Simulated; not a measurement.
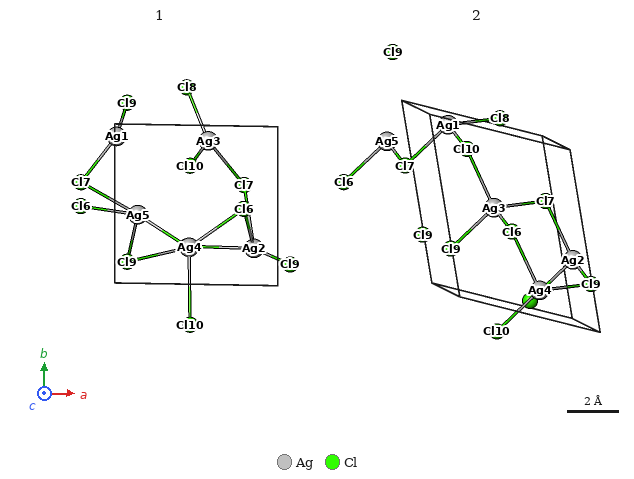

Two geometries of an amorphous cell of composition AgCl (coarse preliminary run), drawn at one scale. One is the start of a relaxation, the other its converged end. The picture is a ball-and-stick view of the cell of the calculation, seen along the c axis.

Theory: DFT PBE, scalar-relativistic, plane waves, PAW. Set-up: plane-wave cutoff 420 eV; k-point mesh 2 × 2 × 2; occupations gaussian; smearing width 0.1 eV; mesh shifted by (0.5, 0.5, 0.5); no spin polarisation; cell and atoms relaxed; force threshold 0.04 eV/Å; at most 70 steps.

Which one is relaxed?

Answer. Structure 2 is the relaxed one. Case: atoms packed at random at 1.16 times the crystal's volume. The energy falls by 3.975 eV per cell of the calculation in 60 accepted moves (69 points after the start). The largest force component goes from 1.6 to 0.0086 eV/Å. The pressure goes from 2.73 to 0.01 GPa. The line search rejected the trial steps at points 26, 33, 40, 46, 53, 61 of the run, counted from 0. The SCF was repeated 3 times at an unchanged geometry on a basis and grid sized afresh for the cell, which shifted the energy by 72.0 meV per cell of the calculation at most. The atom that moves furthest relative to the cell is Ag5 (3.70 Å along [−3 3 −1]). By element the largest moves are Ag 3.70 Å, Cl 2.43 Å. The drawn cell changes as follows: a 6.514 → 5.954 Å (−8.6 %), b 6.353 → 7.397 Å (+16.4 %), c 6.195 → 7.480 Å (+20.7 %), α 88.2° → 98.2°, β 88.2° → 66.8°, γ 90.9° → 113.5°; the volume changes by +8.5 %. Among the contacts that change: Ag5–Cl8 2.639 → 8.836 Å, Ag1–Cl9 2.838 → 7.844 Å, Ag2–Cl6 7.600 → 2.622 Å, Ag5–Cl8 (another image) 7.024 → 2.625 Å. New near contacts form, among them: Ag1–Cl10 (4.86 → 2.62 Å), Ag1–Cl8 (3.48 → 2.62 Å), Ag1–Cl9 (another periodic image) (3.99 → 2.63 Å), Ag2–Cl6 (another periodic image) (7.60 → 2.62 Å). Near contacts open, among them: Ag1–Cl9 (2.84 → 7.84 Å), Ag2–Cl6 (2.37 → 5.11 Å), Ag3–Cl8 (2.37 → 4.98 Å), Ag4–Cl8 (2.37 → 5.09 Å). Among the angles between lasting bonds that change: Ag3–Cl7–Ag5 148.9° → 111.0°, Cl8–Ag2–Cl9 146.0° → 109.3°, Ag1–Cl7–Ag3 73.0° → 108.3°.

Limits of the set-up: the periodic images lie only 6.2 Å apart, so the values are limited by the cell's size.

The PBE cell relaxation behind this (10 atoms in its input) took 12 min on 2 threads of Arm Neoverse N1, with a peak memory of 0.62 GiB. The command was `dft run input.yaml --threads 2 --pin off --max-ram 4096MiB --backend cpu --events-out ev --progress --plain --runs-dir out`. The host was shared, so the time is rough. The program was a development build.
